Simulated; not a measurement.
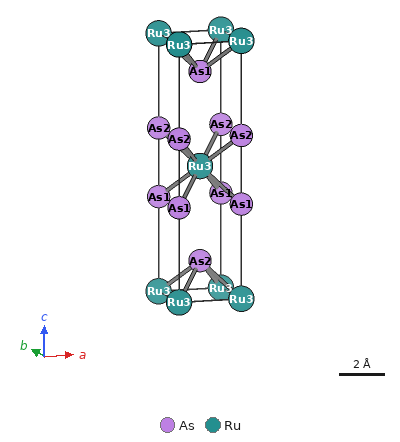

The structure as given in the input (ball-and-stick view of the cell 2 times as large as that of the calculation, set on its symmetry axes, seen slightly off an axis; atoms are numbered from 1 in the order of the input).

## RuAs2: a failed or faulty run and its cure

System: RuAs2 (3 atoms in the cell).
Method of run 1: DFT, PBE, plane waves, PAW, no spin polarisation.

The structure was made by swapping elements on the sites of another compound; it need not be a known phase. The run did not end well. Text and figures count atoms from 1; the logs count them from 0 in places.

Input file, run 1:
```yaml
crystal:
  lattice:
    - [-1.4862216461, 1.4862216461, 5.946224367]
    - [1.4862216461, -1.4862216461, 5.946224367]
    - [1.4862216461, 1.4862216461, -5.946224367]
  atoms:
    - { symbol: As, position: [0.3669406867, 0.3669406867, 0.0] }
    - { symbol: As, position: [0.6330593133, 0.6330593133, 0.0] }
    - { symbol: Ru, position: [0.0, 0.0, 0.0] }
basis:
  ecutwfc: "250 eV"
kpoints:
  mp_grid: { grid: [11, 11, 11] }
hamiltonian:
  xc: pbe
scf:
  occupations: { method: gaussian, width: 0.1 }
  mixing: { algorithm: msr1, beta: 0.9, ndim: 2 }
output:
  forces: true
  eigenvalues: true
  stress: true
relax:
  adjacent_minimum: "off"
  f_tol: 0.01
  max_steps: 80
  cell: { stress_tol: 0.05 }
```

Launched with:
```bash
dft run input.yaml --threads 1 --pin off --max-ram 2560MiB --backend cpu --events-out ev --progress --plain --runs-dir out
```

Hardware: 1 thread of an x86-64 CPU, shared host.

Output, shortened to warnings, some set-up lines, iterations and results (run 1):
```
Warning: basis.ecutwfc = 250 eV is below the records' recommended 420 eV, and the density's cutoff is lower with it unless basis.ecutrho_ratio is high enough to keep the records' density cutoff: compare with a run at a higher cutoff
Error: variable-cell relaxation did not converge after 81 `relax_step` rows, as none of its last 30 fresh-basis SCF(s) at a relaxed cell met both thresholds with a finite energy. The last misses `relax.cell.stress_tol`: largest allowed force component 3.41e-4 eV/Å (`relax.f_tol` 1.00e-2 eV/Å), stress off the target on the free part of the cell 1.54e-1 GPa (`relax.cell.stress_tol` 5.00e-2 GPa), …
Basis set: ecut = 250 eV, 483 PW (Γ), FFT grids on a1+a3, a2+a3, a3, exchange–correlation on 32×32×72 points (8 copies of the dense FFT grid, shifted against one another)
Symmetry: 16 space group operations
k-points: 126 of 1331
Initial density: superposition of atomic densities (neutral atoms: chi_scale 0, normalization atom), corrected by the library's trained network
[...]
SCF iter   1: F=—  HF=-15588.427282 eV  |F-HF|=—  |Δ(HF+E_count)|=         —  Δρ=2.56e-2  dr2=1.74e-1  ethr=1.77e-3  ⟨swp⟩=5.0  Hψ=12601  notcnv=0
SCF iter   2: F=—  HF=-15588.294488 eV  |F-HF|=—  |Δ(HF+E_count)|=   1.33e-1  Δρ=1.56e-2  dr2=2.02e-1  ethr=3.79e-4  ⟨swp⟩=2.0  Hψ=8006  notcnv=0  defer=58
SCF iter   3: F=—  HF=-15588.243582 eV  |F-HF|=—  |Δ(HF+E_count)|=   5.09e-2  Δρ=4.65e-3  dr2=1.12e-2  ethr=3.79e-4  ⟨swp⟩=2.0  Hψ=6434  notcnv=0  defer=58
SCF iter   4: F=—  HF=-15588.242152 eV  |F-HF|=—  |Δ(HF+E_count)|=   1.43e-3  Δρ=2.06e-3  dr2=4.44e-3  ethr=2.43e-5  ⟨swp⟩=2.6  Hψ=5813  notcnv=0  defer=57
SCF iter   5: F=—  HF=-15588.241502 eV  |F-HF|=—  |Δ(HF+E_count)|=   6.51e-4  Δρ=7.28e-4  dr2=5.51e-4  ethr=9.66e-6  ⟨swp⟩=1.0  Hψ=3593  notcnv=0  defer=56
[... 671 lines ...]
SCF iter   6: F=—  HF=-15588.248366 eV  |F-HF|=—  |Δ(HF+E_count)|=  6.18e-11  Δρ=4.01e-7  dr2=1.01e-10  ethr=1.10e-12  ⟨swp⟩=1.4  Hψ=3588  notcnv=0
SCF iter   7: F=—  HF=-15588.248366 eV  |F-HF|=—  |Δ(HF+E_count)|=  1.46e-11  Δρ=2.77e-7  dr2=1.23e-10  ethr=1.00e-12  ⟨swp⟩=5.1  Hψ=13690  notcnv=0
SCF iter   8: F=-15588.248366 eV  HF=-15588.248366 eV  |F-HF|=1.82e-12  |Δ(HF+E_count)|=  1.46e-11  Δρ=1.14e-7  dr2=1.22e-11  ethr=1.00e-12  ⟨swp⟩=4.0  Hψ=14092  notcnv=0
SCF 81 converged in 8 iterations: F = -15588.248366 eV  dr2 = 1.22e-11
relax step  81: F+E_penalty+E_count = -15588.24836613 eV  Δ(F+E_penalty+E_count) = -3.507e-3 eV  max|allowed force component| = 3.407e-4 eV/Å  Δτ_max = 0.0000 Å  P = +0.092 …
basis re-selected at this cell: Δ(F+E_penalty+E_count) = -3.507e-3 eV, ΔP = +0.062 GPa vs the last step (what re-selecting the basis moved, of the pressure what is left beyond the Pulay correction that the steps carried, after the strain that the cell walked since its last selection, with what the …
Step failed. What follows is not a result of the run: it is the report of the last solve that finished, which converged after 8 SCF iterations.
Free energy (F): -15588.248366 eV
Harris-Foulkes:  -15588.248366 eV  (|F-HF|=1.82e-12)
Internal energy: -15588.240386 eV  (E = F + TS)
E sigma→0 (E₀):  -15588.244376 eV
Entropy (-TS):   -0.007980 eV (-2.660 meV/atom)
Fermi energy:    14.800213 eV
--- Per-component energies (eV) ---
  E_band       = -556.309539
  E_kinetic    = 729.044749
  E_local      = -5065.532506  (includes V_loc(G=0)·N_el)
  E_nonlocal   = -983.877706
  E_hartree    = 2483.448186
  E_xc         = -351.566808
  E_vxc        = -400.972068  (∫ρ·V_xc dr)
  E_paw        = -7149.561956  (= ΣΔE_a)
  E_vpaw       = 198.133795  (= ΣTr[D̂ρ^β])
  E_aug_tail   = -0.002205  (compensation charges beyond the density's cutoff)
  E_ewald      = -5250.192141
  E_smearing   = -0.007980  (= −TS)
  E_closure    = -0.000000  (closes the sum)
  Σ components = -15588.248366   (vs F -15588.248366, Δ=0.00e0)
--- Forces (eV/Å), atoms counted from 1 ---
  atom   1  As     0.00000000    -0.00000000    -0.00034066
  atom   2  As     0.00000000    -0.00000000     0.00034066
  atom   3  Ru    -0.00000000     0.00000000     0.00000000
  max |Σ_I F_I| component: 5.20e-18 eV/Å
--- Stress (GPa, compression-positive) ---
        0.061389       0.000000       0.000000
        0.000000       0.061389       0.000000
        0.000000       0.000000       0.154473
  P = ⅓ Tr σ = 0.0924 GPa (0.924 kbar)
End of that report.
this run last wrote the structure of step 81 to [file]
[...]
```

Diagnose this run and give a change of the input that cures it.

Answer. Settings chosen away from the usual ones: kpoints.mp_grid.grid set to [11, 11, 11] (from [22, 22, 22]); basis.ecutwfc set to 250 eV (from 420); scf.mixing.algorithm set to msr1; scf.mixing.beta set to 0.9; scf.mixing.ndim set to 2. The run did not converge: “variable-cell relaxation did not converge after 81 `relax_step` rows, as none of its last 30 fresh-basis SCF(s) at a relaxed cell met both thresholds with a finite energy …” Its last values are not results. The program warns: the cutoff is below the recommended one.

A run of the same system that converges differs from this input as follows (lines with − go, lines with + come):
```diff
-  ecutwfc: "250 eV"
+  ecutwfc: 420
-  mp_grid: { grid: [11, 11, 11] }
+  mp_grid: { grid: [22, 22, 22] }
-  mixing: { algorithm: msr1, beta: 0.9, ndim: 2 }
```

Output, shortened to warnings, some set-up lines, iterations and results (run 2):
```
Basis set: ecut = 420 eV, 1015 PW (Γ), FFT grids on a1+a3, a2+a3, a3, exchange–correlation on 40×40×90 points (8 copies of the dense FFT grid, shifted against one another)
Symmetry: 16 space group operations
k-points: 834 of 10648
Initial density: superposition of atomic densities (neutral atoms: chi_scale 0, normalization atom), corrected by the library's trained network
[...]
SCF iter   1: F=—  HF=-15591.170160 eV  |F-HF|=—  |Δ(HF+E_count)|=         —  Δρ=7.50e-3  dr2=1.71e-2  ethr=1.77e-3  ⟨swp⟩=5.1  Hψ=87261  notcnv=0
SCF iter   2: F=—  HF=-15591.168830 eV  |F-HF|=—  |Δ(HF+E_count)|=   1.33e-3  Δρ=4.16e-3  dr2=6.89e-3  ethr=3.73e-5  ⟨swp⟩=1.8  Hψ=32089  notcnv=0
SCF iter   3: F=—  HF=-15591.167818 eV  |F-HF|=—  |Δ(HF+E_count)|=   1.01e-3  Δρ=5.60e-4  dr2=3.05e-4  ethr=1.50e-5  ⟨swp⟩=2.0  Hψ=28827  notcnv=0
SCF iter   4: F=—  HF=-15591.167790 eV  |F-HF|=—  |Δ(HF+E_count)|=   2.89e-5  Δρ=1.80e-4  dr2=3.81e-5  ethr=6.63e-7  ⟨swp⟩=2.1  Hψ=33912  notcnv=0
SCF iter   5: F=—  HF=-15591.167809 eV  |F-HF|=—  |Δ(HF+E_count)|=   1.90e-5  Δρ=6.51e-5  dr2=2.63e-6  ethr=8.28e-8  ⟨swp⟩=2.1  Hψ=30296  notcnv=0
[... 35 lines ...]
SCF iter   7: F=-15591.169217 eV  HF=-15591.169217 eV  |F-HF|=1.82e-12  |Δ(HF+E_count)|=    0.00e0  Δρ=4.90e-9  dr2=1.46e-14  ethr=1.00e-12  ⟨swp⟩=1.0  Hψ=23352  notcnv=0
SCF iter   8: F=-15591.169217 eV  HF=-15591.169217 eV  |F-HF|=0.00e0  |Δ(HF+E_count)|=    0.00e0  Δρ=1.19e-9  dr2=1.27e-15  ethr=1.00e-12  ⟨swp⟩=1.0  Hψ=23352  notcnv=0
SCF iter   9: F=-15591.169217 eV  HF=-15591.169217 eV  |F-HF|=0.00e0  |Δ(HF+E_count)|=  3.64e-12  Δρ=4.36e-10  dr2=1.28e-16  ethr=1.00e-12  ⟨swp⟩=2.0  Hψ=68607  notcnv=0
SCF 5 converged in 9 iterations: F = -15591.169217 eV  dr2 = 1.28e-16
relax step   5: F+E_penalty+E_count = -15591.16921732 eV  Δ(F+E_penalty+E_count) = -9.833e-5 eV  max|allowed force component| = 8.997e-4 eV/Å  Δτ_max = 0.0000 Å  P = -0.023 …
basis re-selected at this cell: Δ(F+E_penalty+E_count) = -9.833e-5 eV, ΔP = -0.000 GPa vs the last step (what re-selecting the basis moved, of the pressure what is left beyond the Pulay correction that the steps carried, after the strain that the cell walked since its last selection, with what the …
SCF converged after 9 iterations
Free energy (F): -15591.169217 eV
Harris-Foulkes:  -15591.169217 eV  (|F-HF|=0.00e0)
Internal energy: -15591.159529 eV  (E = F + TS)
E sigma→0 (E₀):  -15591.164373 eV
Entropy (-TS):   -0.009688 eV (-3.229 meV/atom)
Fermi energy:    14.842005 eV
--- Per-component energies (eV) ---
  E_band       = -532.573125
  E_kinetic    = 721.087032
  E_local      = -5013.501922  (includes V_loc(G=0)·N_el)
  E_nonlocal   = -996.375610
  E_hartree    = 2455.968150
  E_xc         = -349.606942
  E_vxc        = -398.493062  (∫ρ·V_xc dr)
  E_paw        = -7130.970798  (= ΣΔE_a)
  E_vpaw       = 242.774286  (= ΣTr[D̂ρ^β])
  E_aug_tail   = -0.000148  (compensation charges beyond the density's cutoff)
  E_ewald      = -5277.759291
  E_smearing   = -0.009688  (= −TS)
  E_closure    = 0.000000  (closes the sum)
  Σ components = -15591.169217   (vs F -15591.169217, Δ=0.00e0)
--- Forces (eV/Å), atoms counted from 1 ---
  atom   1  As     0.00000000     0.00000000     0.00089972
  atom   2  As     0.00000000    -0.00000000    -0.00089972
  atom   3  Ru     0.00000000     0.00000000     0.00000000
  max |Σ_I F_I| component: 8.67e-19 eV/Å
--- Stress (GPa, compression-positive) ---
       -0.027452       0.000000       0.000000
        0.000000      -0.027452      -0.000000
        0.000000      -0.000000      -0.013588
  P = ⅓ Tr σ = -0.0228 GPa (-0.228 kbar)
--- Relaxed structure (4 steps of the walk, 4 accepted, 1 SCFs on fresh bases) ---
  F+E_penalty+E_count = -15591.16921732 eV   max|allowed force component| = 8.997e-4 eV/Å   (the final SCF, on the basis selected at the relaxed cell)
  cell:  # Å, volume = 53.0030 Å³
    - [-1.483590629365417, 1.483590629365417, 6.020221895446893]
    - [1.483590629365417, -1.483590629365417, 6.020221895446893]
    - [1.483590629365417, 1.483590629365417, -6.020221895446893]
  atoms:
    - { symbol: As, position: [0.3680866005785597, 0.3680866005785597, 7.076169394352313e-36] }
    - { symbol: As, position: [0.6319133994214404, 0.6319133994214404, -1.8233527396177565e-35] }
[...]
```

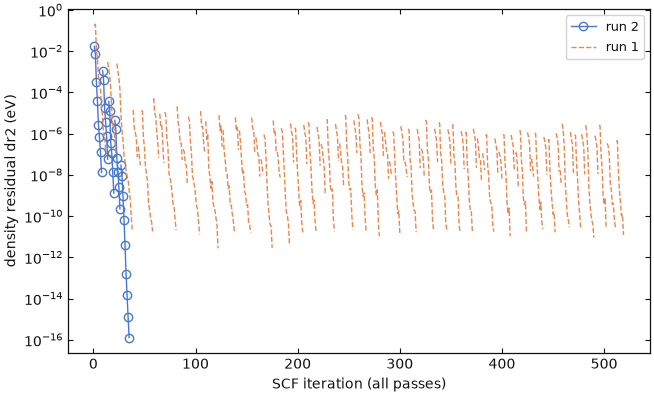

Convergence of the two runs: density residual dr2 against the SCF iteration. A break in a curve parts two SCF passes. Run 2 takes 35 iterations in all, and run 1 stops after 519.

The two runs side by side:

| quantity | run 1 | run 2 |
| --- | --- | --- |
| outcome | not converged | converged |
| free energy per atom (eV) | – | −5197.0564 |
| gap on the mesh (eV) | – | 0.00 |
| pressure (GPa) | – | −0.02 |
| volume per atom (Å³) | – | 17.67 |
| largest force (eV/Å) | – | 0.001 |
| SCF iterations | – | 35 |
| irreducible k-points | – | 834 |
| wall time (shared host) | 3.1 min | 2.5 min |
